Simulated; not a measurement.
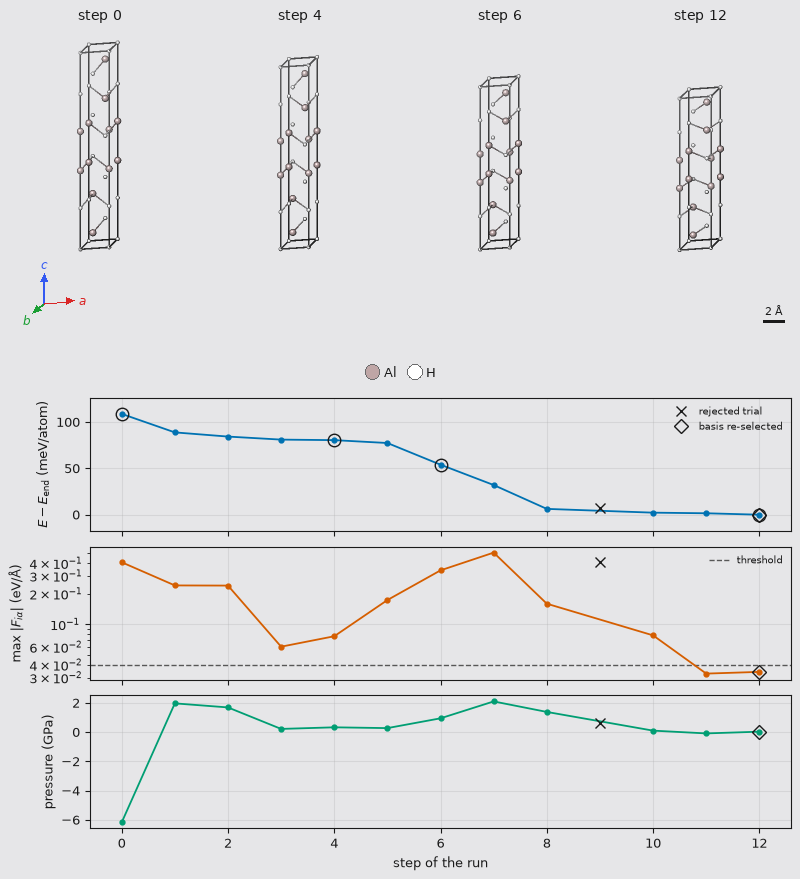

Frames of a relaxation of a crystal of Al₂H₃ (built on the tetradymite_166 type) (coarse preliminary run), marked on the history of the run. A ball-and-stick model of the conventional cell (3 times the calculation's cell), seen from a free direction. Lengths and directions refer to the drawn axes.

Case: tetradymite type (R-3m, No. 166).

Computed with DFT PBE, scalar-relativistic, plane waves, PAW.

The input:
```yaml
crystal:
  lattice:
    - [1.45010087, 0.8372161276, 6.7219531044]
    - [-1.45010087, 0.8372161276, 6.7219531044]
    - [0.0, -1.6744322553, 6.7219531044]
  atoms:
    - { symbol: Al, position: [0.4, 0.4, 0.4] }
    - { symbol: Al, position: [0.6, 0.6, 0.6] }
    - { symbol: H, position: [0.0, 0.0, 0.0] }
    - { symbol: H, position: [0.2095, 0.2095, 0.2095] }
    - { symbol: H, position: [0.7905, 0.7905, 0.7905] }
basis:
  ecutwfc: 420
kpoints:
  mp_grid: { grid: [6, 6, 6] }
hamiltonian:
  xc: pbe
scf:
  occupations: { method: gaussian, width: 0.1 }
  lower_state_search: "off"
output:
  forces: true
  stress: true
  eigenvalues: true
relax:
  adjacent_minimum: "off"
  f_tol: 0.04
  max_steps: 70
  cell: { stress_tol: 0.4 }
```

Run as
```bash
dft run input.yaml --threads 1 --pin off --max-ram 2560MiB --backend cpu --events-out ev --progress --plain --runs-dir out
```

Question: Describe the path.

Answer: Over 10 accepted moves (12 points after the start) the energy falls by 109 meV per atom. The largest force component goes from 0.41 to 0.034 eV/Å. Pressure: −6.17 GPa at the start and 0.03 GPa at the end. The line search rejected the trial step at point 9 of the run, counted from 0. At 1 point the geometry stayed and the basis and grid were re-selected for the new cell (energy shift of 1.5 meV per atom at most each time). The largest moves relative to the cell, 0.20 Å, are those of H4 and H5. H5 goes along −c. Largest moves by element: H 0.20 Å, Al 0.12 Å. The drawn cell changes as follows: a = b 2.900 → 3.173 Å (+9.4 %), c 20.166 → 15.567 Å (−22.8 %); the volume changes by −7.6 %. Some distances before and after: Al1–H5 2.033 → 1.918 Å. The space group stays R-3m (No. 166). The run took 16 s on 1 thread of Arm Neoverse V1, on a shared host, peak memory 0.29 GiB. Energy changes below include the shifts from bases selected anew. From step 0 to 4: Al atoms move most (0.12 Å), volume −11.4 %, energy −28.3 meV per atom. From step 4 to 6: Al atoms move most (0.10 Å), volume −0.9 %, energy −26.5 meV per atom. From step 6 to 12: H atoms move most (0.28 Å), volume +5.2 %, energy −54.0 meV per atom.
